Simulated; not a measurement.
**Band-structure calculation of Al3GaN4 (part 2 of 2)**

Al3GaN4 (P-43m, 8 atoms in the cell); DFT, PBE with spin-orbit coupling, plane waves, PAW; cutoff 420 eV, 6×6×6 k-mesh, fixed occupations. The structure was built on a prototype by a generator; it need not be a known phase. The geometry comes from this level: r2SCAN.

Geometry of the input (Å; fractional positions):
```
4.4012  0.0000  0.0000
0.0000  4.4012  0.0000
0.0000  0.0000  4.4012
Al 0.5000  0.0000  0.0000
N  0.7555  0.2445  0.2445
Al 0.0000  0.5000  0.0000
N  0.2445  0.7555  0.2445
Al 0.0000  0.0000  0.5000
N  0.2445  0.2445  0.7555
Ga 0.5000  0.5000  0.5000
N  0.7555  0.7555  0.7555
```

### File rho_z.tsv
```
# z_ang	rho[e/angstrom^3]	m_x[e/angstrom^3]	m_y[e/angstrom^3]	m_z[e/angstrom^3]	m_norm[e/angstrom^3]
# format = dft-planar-average/11
# lattice	4.401239523	0.000000000	0.000000000
# lattice	0.000000000	4.401239523	0.000000000
# lattice	0.000000000	0.000000000	4.401239523
# sites	8
# site	13	2.200619761	0.000000000	0.000000000
# site	7	3.325312188	1.075927335	1.075927335
# site	13	0.000000000	2.200619761	0.000000000
# site	7	1.075927335	3.325312188	1.075927335
# site	13	0.000000000	0.000000000	2.200619761
# site	7	1.075927335	1.075927335	3.325312188
# site	31	2.200619761	2.200619761	2.200619761
# site	7	3.325312188	3.325312188	3.325312188
0.000000	1.758829e-1	0.000000e0	0.000000e0	0.000000e0	0.000000e0
0.146708	1.884881e-1	0.000000e0	0.000000e0	0.000000e0	0.000000e0
0.293416	2.277883e-1	0.000000e0	0.000000e0	0.000000e0	0.000000e0
0.440124	2.958537e-1	0.000000e0	0.000000e0	0.000000e0	0.000000e0
0.586832	3.920900e-1	0.000000e0	0.000000e0	0.000000e0	0.000000e0
0.733540	4.999664e-1	0.000000e0	0.000000e0	0.000000e0	0.000000e0
0.880248	5.844873e-1	0.000000e0	0.000000e0	0.000000e0	0.000000e0
1.026956	6.230403e-1	0.000000e0	0.000000e0	0.000000e0	0.000000e0
1.173664	6.172426e-1	0.000000e0	0.000000e0	0.000000e0	0.000000e0
1.320372	5.702979e-1	0.000000e0	0.000000e0	0.000000e0	0.000000e0
1.467080	4.926508e-1	0.000000e0	0.000000e0	0.000000e0	0.000000e0
1.613788	4.242596e-1	0.000000e0	0.000000e0	0.000000e0	0.000000e0
1.760496	4.314642e-1	0.000000e0	0.000000e0	0.000000e0	0.000000e0
1.907204	5.860877e-1	0.000000e0	0.000000e0	0.000000e0	0.000000e0
2.053912	8.610895e-1	0.000000e0	0.000000e0	0.000000e0	0.000000e0
2.200620	1.013521e0	0.000000e0	0.000000e0	0.000000e0	0.000000e0
2.347328	8.610895e-1	0.000000e0	0.000000e0	0.000000e0	0.000000e0
2.494036	5.860877e-1	0.000000e0	0.000000e0	0.000000e0	0.000000e0
2.640744	4.314642e-1	0.000000e0	0.000000e0	0.000000e0	0.000000e0
2.787452	4.242596e-1	0.000000e0	0.000000e0	0.000000e0	0.000000e0
2.934160	4.926508e-1	0.000000e0	0.000000e0	0.000000e0	0.000000e0
3.080868	5.702979e-1	0.000000e0	0.000000e0	0.000000e0	0.000000e0
3.227576	6.172426e-1	0.000000e0	0.000000e0	0.000000e0	0.000000e0
3.374284	6.230403e-1	0.000000e0	0.000000e0	0.000000e0	0.000000e0
3.520992	5.844873e-1	0.000000e0	0.000000e0	0.000000e0	0.000000e0
3.667700	4.999664e-1	0.000000e0	0.000000e0	0.000000e0	0.000000e0
3.814408	3.920900e-1	0.000000e0	0.000000e0	0.000000e0	0.000000e0
3.961116	2.958537e-1	0.000000e0	0.000000e0	0.000000e0	0.000000e0
4.107824	2.277883e-1	0.000000e0	0.000000e0	0.000000e0	0.000000e0
4.254532	1.884881e-1	0.000000e0	0.000000e0	0.000000e0	0.000000e0
```

### File v_z.tsv
```
# z_ang	v_es[eV]	v_tot[eV]	b_x[eV]	b_y[eV]	b_z[eV]
# format = dft-planar-average/11
# xc	pbe
# density_cutoff_ev	1680
# datasets	Al=:simpson_from_first_knot:soft	N=:simpson_from_first_knot:soft	Ga=:simpson_from_first_knot:soft
# lattice	4.401239523	0.000000000	0.000000000
# lattice	0.000000000	4.401239523	0.000000000
# lattice	0.000000000	0.000000000	4.401239523
# sites	8
# site	13	2.200619761	0.000000000	0.000000000
# site	7	3.325312188	1.075927335	1.075927335
# site	13	0.000000000	2.200619761	0.000000000
# site	7	1.075927335	3.325312188	1.075927335
# site	13	0.000000000	0.000000000	2.200619761
# site	7	1.075927335	1.075927335	3.325312188
# site	31	2.200619761	2.200619761	2.200619761
# site	7	3.325312188	3.325312188	3.325312188
0.000000	5.402577e0	-4.786499e0	0.000000e0	0.000000e0	0.000000e0
0.146708	5.357053e0	-4.847582e0	0.000000e0	0.000000e0	0.000000e0
0.293416	5.237323e0	-5.034859e0	0.000000e0	0.000000e0	0.000000e0
0.440124	4.756452e0	-5.645677e0	0.000000e0	0.000000e0	0.000000e0
0.586832	3.883851e0	-6.732625e0	0.000000e0	0.000000e0	0.000000e0
0.733540	3.031675e0	-7.933607e0	0.000000e0	0.000000e0	0.000000e0
0.880248	2.428060e0	-8.872193e0	0.000000e0	0.000000e0	0.000000e0
1.026956	2.160150e0	-9.303158e0	0.000000e0	0.000000e0	0.000000e0
1.173664	2.330341e0	-9.142165e0	0.000000e0	0.000000e0	0.000000e0
1.320372	2.858003e0	-8.490343e0	0.000000e0	0.000000e0	0.000000e0
1.467080	3.513264e0	-7.587950e0	0.000000e0	0.000000e0	0.000000e0
1.613788	4.172547e0	-6.674489e0	0.000000e0	0.000000e0	0.000000e0
1.760496	4.598332e0	-6.092799e0	0.000000e0	0.000000e0	0.000000e0
1.907204	4.590846e0	-6.011260e0	0.000000e0	0.000000e0	0.000000e0
2.053912	4.459041e0	-6.101713e0	0.000000e0	0.000000e0	0.000000e0
2.200620	4.426373e0	-6.126054e0	0.000000e0	0.000000e0	0.000000e0
2.347328	4.459041e0	-6.101713e0	0.000000e0	0.000000e0	0.000000e0
2.494036	4.590846e0	-6.011260e0	0.000000e0	0.000000e0	0.000000e0
2.640744	4.598332e0	-6.092799e0	0.000000e0	0.000000e0	0.000000e0
2.787452	4.172547e0	-6.674489e0	0.000000e0	0.000000e0	0.000000e0
2.934160	3.513264e0	-7.587950e0	0.000000e0	0.000000e0	0.000000e0
3.080868	2.858003e0	-8.490343e0	0.000000e0	0.000000e0	0.000000e0
3.227576	2.330341e0	-9.142165e0	0.000000e0	0.000000e0	0.000000e0
3.374284	2.160150e0	-9.303158e0	0.000000e0	0.000000e0	0.000000e0
3.520992	2.428060e0	-8.872193e0	0.000000e0	0.000000e0	0.000000e0
3.667700	3.031675e0	-7.933607e0	0.000000e0	0.000000e0	0.000000e0
3.814408	3.883851e0	-6.732625e0	0.000000e0	0.000000e0	0.000000e0
3.961116	4.756452e0	-5.645677e0	0.000000e0	0.000000e0	0.000000e0
4.107824	5.237323e0	-5.034859e0	0.000000e0	0.000000e0	0.000000e0
4.254532	5.357053e0	-4.847582e0	0.000000e0	0.000000e0	0.000000e0
```

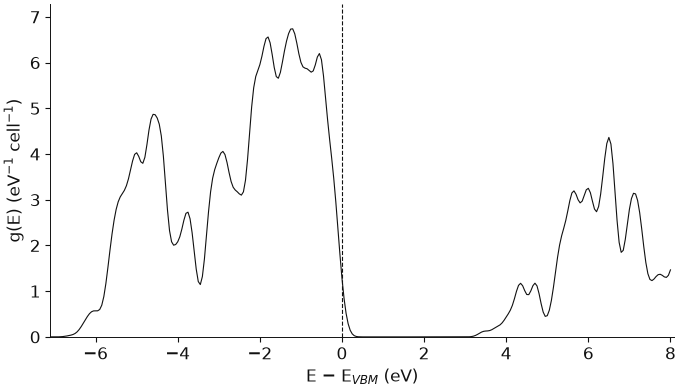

**Figure 1.** Density of states (the curve is built from the levels of the k mesh with Gaussians 0.3 eV wide, which also blur the band edges), with energies from the valence-band top. There is a gap of 3.44 eV on the k-point mesh. Small ripples come from the finite k-point mesh.

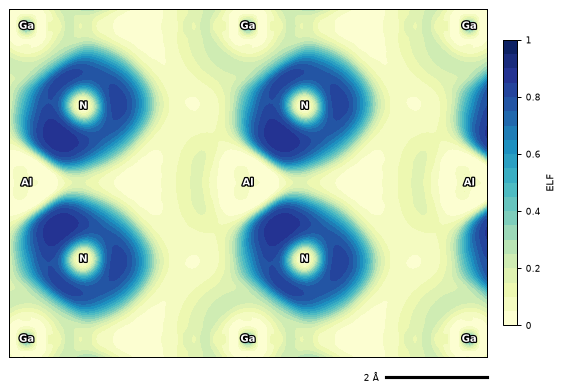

**Figure 2.** Electron localisation function on the (011̄) plane of the conventional cell. Atoms in the plane: Al, N and Ga. Ga–N (1.95 Å): the ELF is about 0.45 at the midpoint. The strong features right at Ga lie inside the PAW spheres (semicore, d or f shells) and say nothing about bonding. In a PAW calculation such maps are meaningful between the atoms, not at the nuclei.

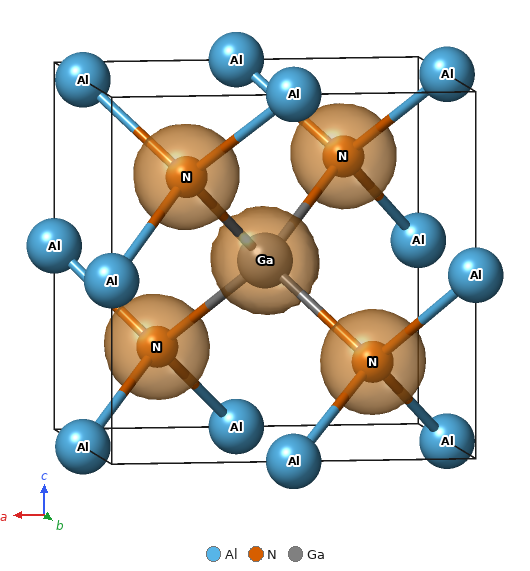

**Figure 3.** Isosurface of the valence pseudo-density at 1.5 e/Å³ (orange), seen at an oblique angle. Sticks mark near contacts. The outline is the cell set on symmetry axes. At this value the density breaks into separate islands; it holds about 45 % of the electrons treated as valence (semicore included). It is pinched off along the Al–N (1.89 Å) and Ga–N (1.95 Å) contacts. On the grid the lowest density along these lines, outside the cores, is 0.57 e/Å³ (Al–N, 1.89 Å) and 0.72 e/Å³ (Ga–N, 1.95 Å).

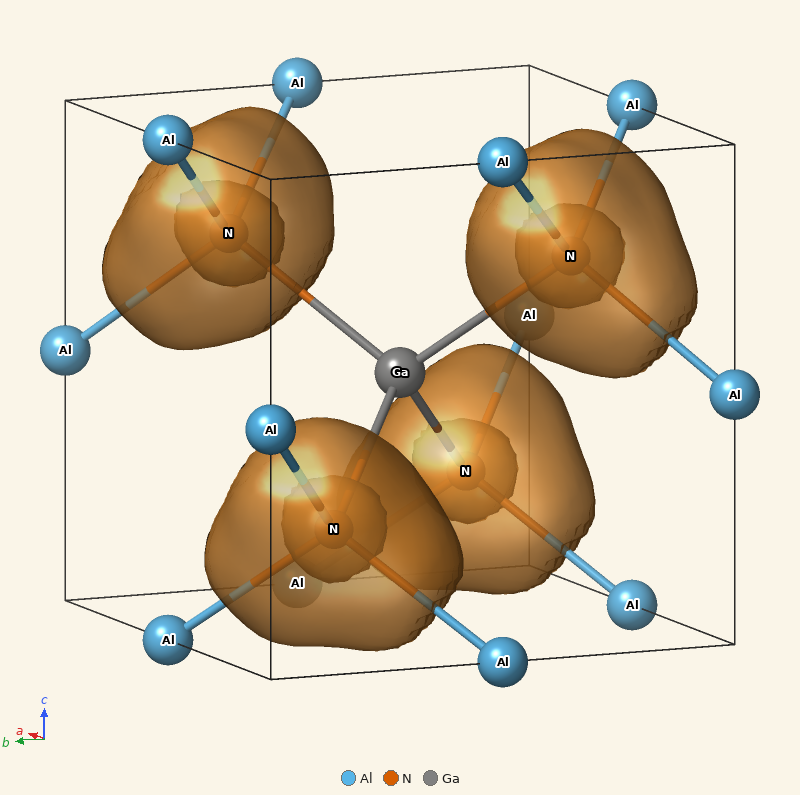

**Figure 4.** Isosurface of the ELF at 0.7 (orange), seen at an oblique angle. Core shells and regions of very low density are left out. Sticks mark near contacts. The outline is the cell set on symmetry axes. Values along some short contacts: Ga–N (1.95 Å): the ELF is about 0.45 at the midpoint.

### Summary

| quantity | value |
| --- | --- |
| outcome | converged |
| space group (tolerance 0.01 Å) | P-43m (215) |
| electrons treated | 42 |
| free energy | −6940.5850 eV |
| Fermi energy | 7.672 eV |
| gap on the k-point mesh | 3.44 eV |
| net moment of the cell | 0.00 μB |
| integrated absolute moment | 0.00 μB |
| pressure | 5.02 GPa |
| largest force (length of the vector) | 0.077 eV/Å |
| hardware | 4 threads of Intel Xeon (Sapphire Rapids), 32 GiB of memory available, shared host |
| wall time | 8.4 s (CPU time 31 s) |
| peak memory | 0.83 GiB |

### Notes

The cell is under a pressure of 5.0 GPa at this level, so it is not at its volume of zero pressure.
